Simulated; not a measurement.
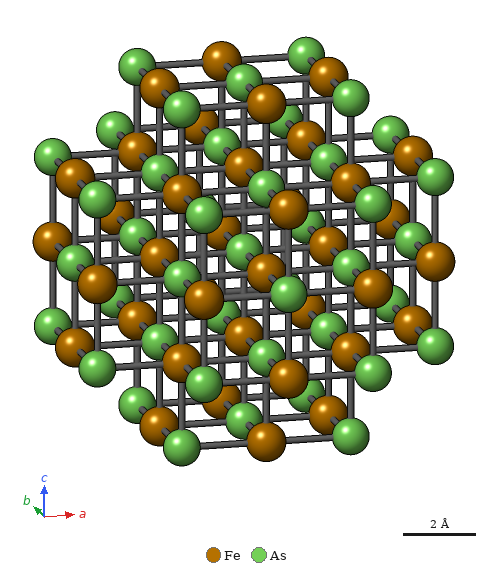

Crystalline FeAs (built on the rock salt_225 type) (coarse preliminary run), before the relaxation. Style: ball-and-stick. Shown: the conventional cell (4 times the calculation's cell), slightly off an axis. Lengths and directions refer to the drawn axes.

Case: rock salt type (Fm-3m, No. 225).

The calculation used DFT PBE, scalar-relativistic, plane waves, PAW.

Input
```yaml
crystal:
  lattice:
    - [0.0, 2.4319281636, 2.4319281636]
    - [2.4319281636, 0.0, 2.4319281636]
    - [2.4319281636, 2.4319281636, 0.0]
  atoms:
    - { symbol: Fe, position: [0.0, 0.0, 0.0], spin: 2.42 }
    - { symbol: As, position: [0.5, 0.5, 0.5] }
basis:
  ecutwfc: 420
kpoints:
  mp_grid: { grid: [6, 6, 6] }
hamiltonian:
  xc: pbe
scf:
  occupations: { method: gaussian, width: 0.1 }
  lower_state_search: "off"
output:
  forces: true
  stress: true
  eigenvalues: true
  populations: true
magnetization:
  spin_polarized: true
relax:
  adjacent_minimum: "off"
  f_tol: 0.04
  max_steps: 70
  cell: { stress_tol: 0.4 }
```

Command:
```bash
dft run input.yaml --threads 1 --pin off --max-ram 2560MiB --backend cpu --events-out ev --progress --plain --runs-dir out
```

### Where does the relaxation end?

After 3 accepted moves (4 points after the start) the energy has fallen by 27.7 meV per atom. All forces vanish by symmetry, so only the cell relaxes. Pressure: 9.09 GPa at the start and 0.13 GPa at the end. The SCF was repeated once at an unchanged geometry on a basis and grid sized afresh for the cell, which shifted the energy by 0.4 meV per atom at most. No atom moves by more than 0.005 Å relative to the cell. The volume changes by +7.5 %, with a = b = c 4.864 → 4.983 Å (+2.5 %). Among the contacts that change: Fe1–As2 2.432 → 2.492 Å. The space group stays Fm-3m (No. 225).

Step by step:

```csv
step,"E − E(0), meV/atom","pressure, GPa","volume, Å³/atom",note
0,0.00,9.09,14.383,
1,-24.23,2.69,15.073,
2,-27.20,0.57,15.383,
3,-27.35,0.09,15.468,
4,-27.75,0.13,15.468,"same geometry, new basis"
```

Final geometry:

```
Fe As
1.0
     0.00000    2.49161    2.49161
     2.49161    0.00000    2.49161
     2.49161    2.49161    0.00000
Fe As
1 1
Direct
  0.00000 0.00000 0.00000
  0.50000 0.50000 0.50000
```

The end point in the same view:

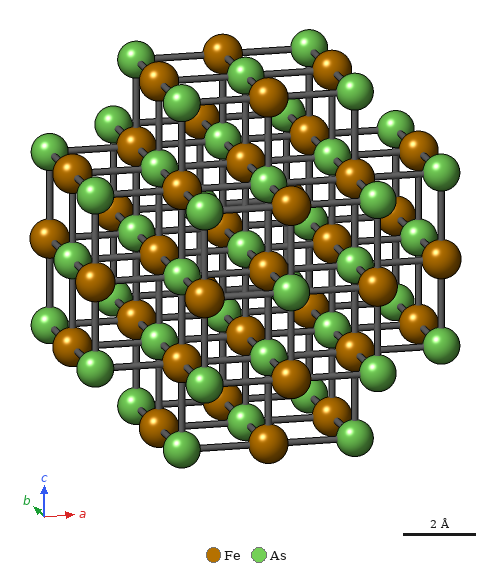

Timing: the PBE cell relaxation behind this (2 atoms in its input) needed 8.8 s of wall time on one thread of Arm Neoverse V1, with a peak memory of 0.29 GiB. The host was shared, so the time is rough. The program was a development build.
